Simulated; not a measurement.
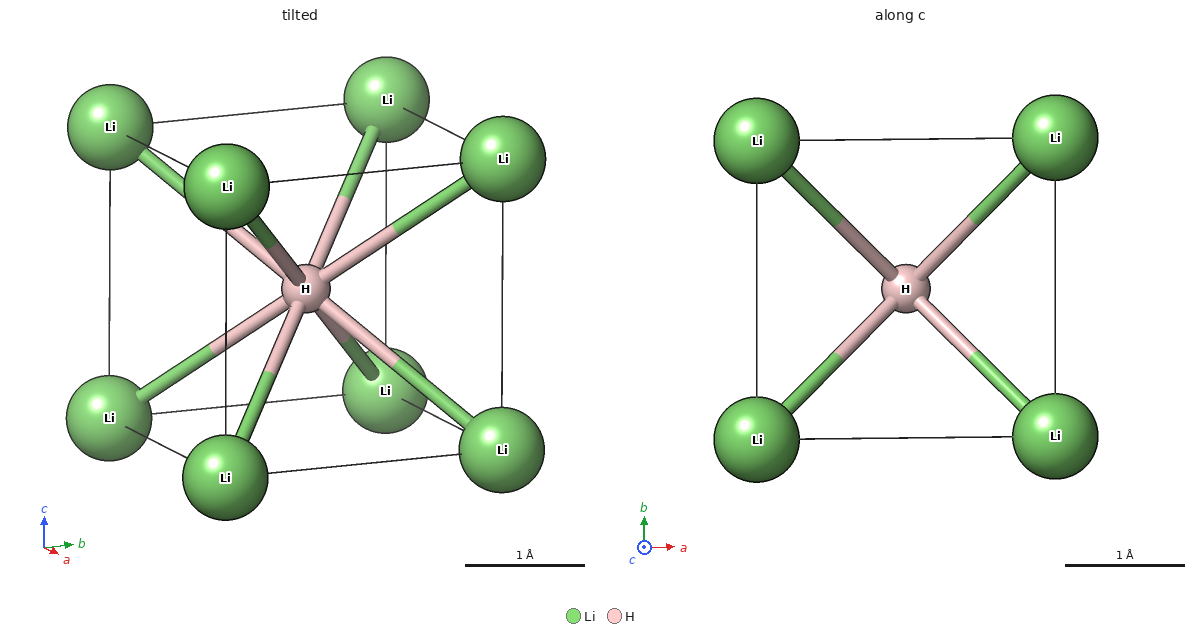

The figure gives a ball-and-stick picture of the atoms, viewed slightly off an axis and along the c axis. The unit cell is outlined; an atom on or near a face, edge or corner is repeated at each equivalent position.

LiH, a = 2.515 Å, b = 2.515 Å, c = 2.515 Å, α = 89.38°, β = 89.38°, γ = 89.38°. Strictly the space group is R-3m (No. 166, within 0.01 Å). It is a distorted form of a primitive cubic structure, space group Pm-3m (No. 221) within 0.25 Å: caesium chloride (CsCl, B2) type. Provenance: a structure type filled with these elements by a generator (whether the compound takes this form wasn't checked). The cell was then strained or its atoms displaced on purpose. A calculation with the program used it as input.

This one geometry was computed with an electronic-structure code (DFT, plane waves, PAW) at three levels of theory: r2SCAN, HSE06 and PBE. It was relaxed with r2SCAN and then strained.

**How does the band gap change with the level of theory?**

PBE: a gap of 0.72 eV, indirect; r2SCAN: a gap of 1.14 eV, indirect; HSE06: a gap of 1.42 eV, indirect.

**Collect the results in a table.**

| level | cutoff (eV) | k-mesh of the run's cell | gap (eV) | pressure (GPa) |
| --- | --- | --- | --- | --- |
| r2SCAN | 500 | 10×10×10 | 1.14 | -0.6 |
| HSE06 | 420 | 8×8×8 | 1.42 | -0.9 |
| PBE | 420 | 10×10×10 | 0.72 | -0.3 |

Gaps are taken on the k-mesh, the band path or extra points of each run.

Wall-clock times with 2 atoms in the input: PBE single point, 3.2 s; r2SCAN single point, 5.5 s; HSE06 single point, 84 s. They ran on 4 threads (processor not recorded). Launch command: `dft run input.yaml --threads 4 --pin off --max-ram 3686MiB --backend cpu --events-out ev --progress --plain --runs-dir out`. This isn't a like-for-like benchmark. The program was a development build.
